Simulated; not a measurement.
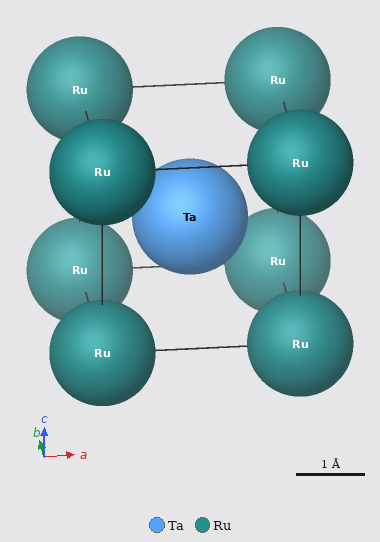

Fig. 1: The structure (spheres-only view of the cell of the calculation, seen at an oblique angle).

# TaRu: band-structure calculation

The run: band-structure calculation of TaRu (2 atoms in the cell). Method and program: DFT, LDA, PAW with the program's default frozen-core files, scalar-relativistic, no spin polarisation.

It belongs to a series of runs on one base structure; here: volume scaled by 0.8, PAW files.

Output:
```
Ru, Ta: output.efg is read without spin–orbit coupling, which moves field gradients at and beside such atoms by some per cent and up to a factor of two; PAW files take it under magnetization.noncollinear and magnetization.spin_orbit
Engine: dft, aarch64-unknown-linux-gnu
Pseudopotentials: kind: paw
Pseudopotential: Ta, paw, valence charge 13, recommended cutoff 420 eV (normal), Ta.paw
Pseudopotential: Ru, paw, valence charge 16, recommended cutoff 420 eV (normal), Ru.paw
Functional definition: SPW92
  exchange = slater_x
  correlation = pw_c
Crystal: 2 atoms, lattice volume = 25.698 Å³
Basis set: ecut = 420 eV, 485 PW (Γ)
Bands: 19, of which v1, the nominal top of the filled ones, is band 15 counted from 1 (14 counted from 0)
Symmetry: 48 space group operations
Space group: Pm-3m (ITA 221), of the structure as read, at distance tolerance 3.0e-5 Å
k-points: 56 of 1331
Non-local potential: Ta, projectors of the file, l = 0: 3, l = 1: 2, l = 2: 2, l = 3: 1
Non-local potential: Ru, projectors of the file, l = 0: 3, l = 1: 2, l = 2: 2, l = 3: 1
PAW form: soft (Blöchl's): semilocal exchange-correlation on the pseudo side does not see the compensation charge
PAW frozen core: Ta, regenerated for the run's functional, and the local potential with it (the file was generated under x = pbe(κ = 0.804, μ = 0.2195149727645171), c = pbe(β = 0.06672455060314922))
PAW frozen core: Ru, regenerated for the run's functional, and the local potential with it (the file was generated under x = pbe(κ = 0.804, μ = 0.2195149727645171), c = pbe(β = 0.06672455060314922))
PAW one-centre angular grid: Ta, 590 points (default); XC on 64 Gauss nodes
PAW one-centre angular grid: Ru, 590 points (default); XC on 64 Gauss nodes
Initial density: superposition of atomic densities (neutral atoms: chi_scale 0, normalization atom), corrected by the library's trained network
Initial wavefunctions: pseudopotential atomic-orbital guess
Functional: x = slater, c = lda
SCF iter   1: F=—  HF=-15440.584140 eV  |F-HF|=—  |Δ(HF+E_count)|=         —  Δρ=1.71e-2  dr2=9.86e-2  ethr=1.77e-3  ⟨swp⟩=5.4  Hψ=4795  notcnv=0
preconditioner: auto → none  [metal: Δε(μ)=0.009 eV  Ē_g=6.988 eV  σ=0.050 eV  W_gap=0.04  n_scr=6 (ndim 8)  ℏωp=26.4 eV  f_vac=0.000  D(μ)=2.46/eV (n_scr^D=26)  sad-step TF]
SCF iter   2: F=—  HF=-15440.576469 eV  |F-HF|=—  |Δ(HF+E_count)|=   7.67e-3  Δρ=1.10e-2  dr2=4.59e-2  ethr=3.40e-4  ⟨swp⟩=1.4  Hψ=1539  notcnv=0
SCF iter   3: F=—  HF=-15440.570648 eV  |F-HF|=—  |Δ(HF+E_count)|=   5.82e-3  Δρ=1.89e-3  dr2=1.03e-3  ethr=1.58e-4  ⟨swp⟩=2.0  Hψ=1252  notcnv=0
SCF iter   4: F=—  HF=-15440.570374 eV  |F-HF|=—  |Δ(HF+E_count)|=   2.74e-4  Δρ=2.94e-4  dr2=7.50e-6  ethr=3.57e-6  ⟨swp⟩=2.2  Hψ=1700  notcnv=0
SCF iter   5: F=—  HF=-15440.570367 eV  |F-HF|=—  |Δ(HF+E_count)|=   7.69e-6  Δρ=3.67e-5  dr2=3.88e-7  ethr=2.59e-8  ⟨swp⟩=2.5  Hψ=1697  notcnv=0
SCF iter   6: F=-15440.570366 eV  HF=-15440.570367 eV  |F-HF|=4.07e-9  |Δ(HF+E_count)|=   5.36e-8  Δρ=4.51e-6  dr2=5.17e-9  ethr=3.45e-10  ⟨swp⟩=4.8  Hψ=4288  notcnv=0
SCF 1 converged in 6 iterations: F = -15440.570366 eV  dr2 = 5.17e-9
  greatest PAW one-centre occupation: 1.000 electrons in one spin orbital (limit 2), on the Ta atom at site 0 (counted from 0), in its partial waves of l = 0
NSCF: frozen V_eff on 43 k-points
SCF converged after 6 iterations
Free energy (F): -15440.570366 eV
Harris-Foulkes:  -15440.570367 eV  (|F-HF|=4.07e-9)
Internal energy: -15440.551419 eV  (E = F + TS)
E sigma→0 (E₀):  -15440.560893 eV
Entropy (-TS):   -0.018947 eV (-9.474 meV/atom)
Fermi energy:    27.069869 eV
--- Per-component energies (eV) ---
  E_band       = -27.902451
  E_kinetic    = 901.025264
  E_local      = -1602.745381  (includes V_loc(G=0)·N_el)
  E_nonlocal   = 373.473383
  E_hartree    = 549.508183
  E_xc         = -413.386679
  E_vxc        = -452.015089  (∫ρ·V_xc dr)
  E_paw        = -11493.272959  (= ΣΔE_a)
  E_vpaw       = -346.658617  (= ΣTr[D̂ρ^β])
  E_aug_tail   = -0.000078  (compensation charges beyond the density's cutoff)
  E_ewald      = -3755.983740
  E_core_change = 0.830588  (= ΣΔE_core)
  E_smearing   = -0.018947  (= −TS)
  E_closure    = -0.000000  (closes the sum)
  Σ components = -15440.570366   (vs F -15440.570366, Δ=0.00e0)
--- Forces (eV/Å), atoms counted from 1 ---
  atom   1  Ta     0.00000000     0.00000000    -0.00000000
  atom   2  Ru    -0.00000000    -0.00000000    -0.00000000
  max |Σ_I F_I| component: 4.08e-30 eV/Å
--- Stress (GPa, compression-positive) ---
       67.152493       0.000000       0.000000
        0.000000      67.152493       0.000000
        0.000000       0.000000      67.152493
  P = ⅓ Tr σ = 67.1525 GPa (671.525 kbar)
--- PAW observables at the nuclei: V_zz in 10²¹ V/m², potentials from the cell's mean, atoms counted from 1 ---
  atom   1  Ta V_zz =    -0.000000   η = 0.0000   by run symmetry: forbidden
            electrostatic potential = -14509.440769 V   contact ρ = 8123835.287337 e/Å³
  atom   2  Ru V_zz =    +0.000000   η = 0.0000   by run symmetry: forbidden
            electrostatic potential = -6812.422734 V   contact ρ = 716502.313777 e/Å³
--- Band table (eV; the first three rows and the last of 56) ---
  k-point 0: bands = ["-46.4469", "-41.1347", "-16.5309", "-16.5309", "-16.5309", "-7.5130", "-7.5130", "-7.5130", "17.0985", "19.0911", "19.0911", "23.8869", "23.8869", "23.8869", "28.2332", "28.2332", "32.4293", "32.4293", "32.4293"]
  k-point 1: bands = ["-46.4443", "-41.1335", "-16.5472", "-16.5267", "-16.5267", "-7.5764", "-7.5156", "-7.5156", "17.3388", "19.2056", "19.3043", "23.8698", "23.8698", "23.9672", "27.9100", "28.3494", "31.5703", "31.5703", "32.2315"]
  k-point 2: bands = ["-46.4375", "-41.1302", "-16.5907", "-16.5154", "-16.5154", "-7.7436", "-7.5228", "-7.5228", "18.0173", "19.5449", "19.8953", "23.8411", "23.8411", "24.1979", "27.0546", "28.6593", "30.0547", "30.0547", "31.6989"]
  k-point 55: bands = ["-46.3735", "-41.0440", "-16.7053", "-16.7014", "-16.7014", "-8.1327", "-8.1327", "-8.1212", "22.0876", "22.4372", "22.4372", "23.3929", "23.3929", "23.5836", "26.8694", "26.8694", "32.3642", "32.3642", "36.2099"]
--- Löwdin populations: 2 sites ---
  site symbol       q [e]
     0     Ta     12.8071
     1     Ru     16.0314
  spilling = 0.005566 (of n_electrons = 29.000000)
```

File populations.tsv:
```
# site	symbol	l	j	q
# orbitals = lowdin
# n_electrons = 29.000000
# spilling = 0.005566
0	Ta	0_5S	-	1.925664
0	Ta	0_6S	-	0.804274
0	Ta	1_5P	-	5.979900
0	Ta	2_5D	-	4.097297
1	Ru	0_4S	-	1.925681
1	Ru	0_5S	-	0.738454
1	Ru	1_4P	-	5.974401
1	Ru	2_4D	-	7.392900
```

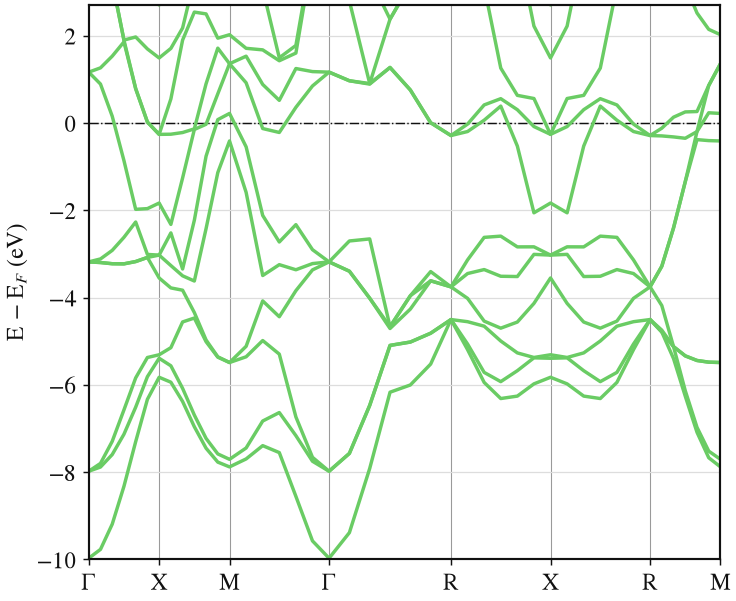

Fig. 2: Band structure along Γ–X–M–Γ–R–X–R–M, with energies from the Fermi level. Bands cross the Fermi level: a metal at this level of theory.

The run was set up as follows.

Input file:
```yaml
crystal:
  lattice:
    - [2.9509755062, 0.0, 0.0]
    - [0.0, 2.9509755062, 0.0]
    - [0.0, 0.0, 2.9509755062]
  atoms:
    - { symbol: Ta, position: [0.5, 0.5, 0.5] }
    - { symbol: Ru, position: [0.0, 0.0, 0.0] }
kpoints:
  mp_grid: { grid: [11, 11, 11] }
  band_path:
    path:
      - [0.0, 0.0, 0.0]
      - [0.0, 0.5, 0.0]
      - [0.5, 0.5, 0.0]
      - [0.0, 0.0, 0.0]
      - [0.5, 0.5, 0.5]
      - [0.0, 0.5, 0.0]
      - [0.5, 0.5, 0.5]
      - [0.5, 0.5, 0.0]
    npoints: 6
scf:
  occupations: { method: fermi_dirac, width: 0.05 }
hamiltonian:
  xc: lda
  pseudopotentials: { kind: paw }
output:
  forces: true
  stress: true
  eigenvalues: true
  efg: { contact_densities: true }
  populations: true
```

Launch command:
```bash
dft run input.yaml --threads 1 --pin off --max-ram 2048MiB --backend cpu --events-out ev --progress --plain --runs-dir out
```

Key numbers:

```json
{"quantity": "outcome", "value": "converged"}
{"quantity": "space group (tolerance 0.01 Å)", "value": "Pm-3m (221)"}
{"quantity": "electrons treated", "value": "29"}
{"quantity": "free energy", "value": "−15440.5704 eV"}
{"quantity": "Fermi energy", "value": "27.070 eV"}
{"quantity": "pressure", "value": "67.15 GPa"}
{"quantity": "field gradient V_zz (10²¹ V/m²)", "value": "zero at all sites"}
{"quantity": "electronic character", "value": "metal"}
{"quantity": "largest force (length of the vector)", "value": "under 0.001 eV/Å"}
{"quantity": "hardware", "value": "1 thread of Arm Neoverse V2, 24 GiB of memory available, shared host"}
{"quantity": "wall time", "value": "3.7 s"}
{"quantity": "peak memory", "value": "0.37 GiB"}
```

Notes:

The program warns: the field gradients leave out spin–orbit coupling. Spin–orbit coupling is left out, which matters for Ta. The cell is under a pressure of 67 GPa at this level, so it is not at its volume of zero pressure.
